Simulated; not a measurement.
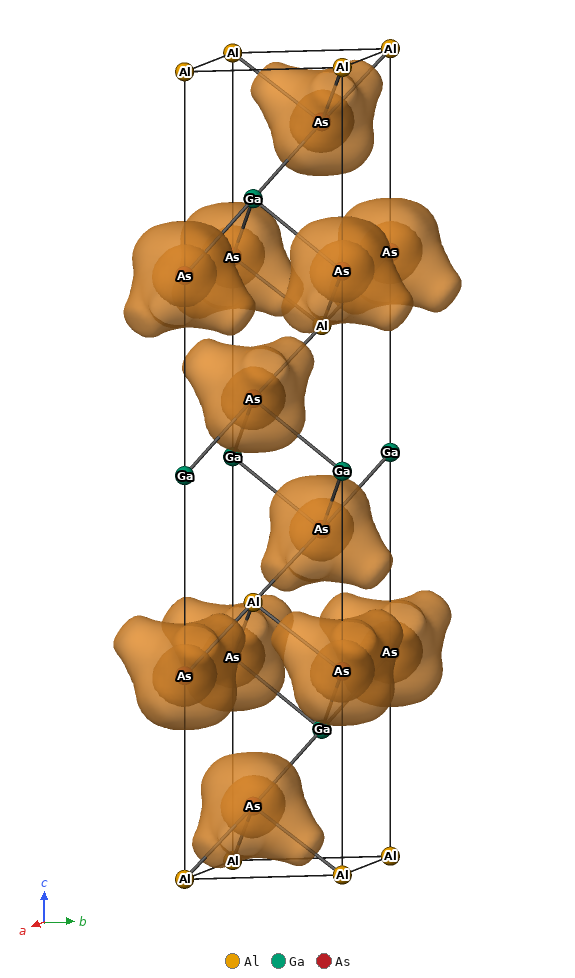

Figure. AlGaAs₂. Isosurface of the ELF at 0.6 (orange), seen slightly off an axis. Only the valence region is drawn (cores and ρ < 0.01 e/Å³ removed). Sticks mark near contacts.

Space group R-3m; started from the ordered alloy on rocksalt lattice prototype, which need not be the ambient phase.

These are results of DFT, r2SCAN, plane waves, PAW, not measurements.

> What do the ELF domains correspond to?

The ELF exceeds this value in six regions on As in which the atom's valence shell and bonds are merged, counted in one cell of 12 atoms. Any copies at cell faces, edges or corners count once. Profiles from the grid: Al–As (2.63 Å): the ELF peaks at about 0.80 between the atoms. Ga–As (2.68 Å): the ELF is about 0.60 at the midpoint.

Run time: the r2SCAN single point behind this (4 atoms in its input) took 6.5 s of wall time on 4 threads of Arm Neoverse N1, with a peak memory of 0.61 GiB. The host was shared with other jobs. The program was a development build.
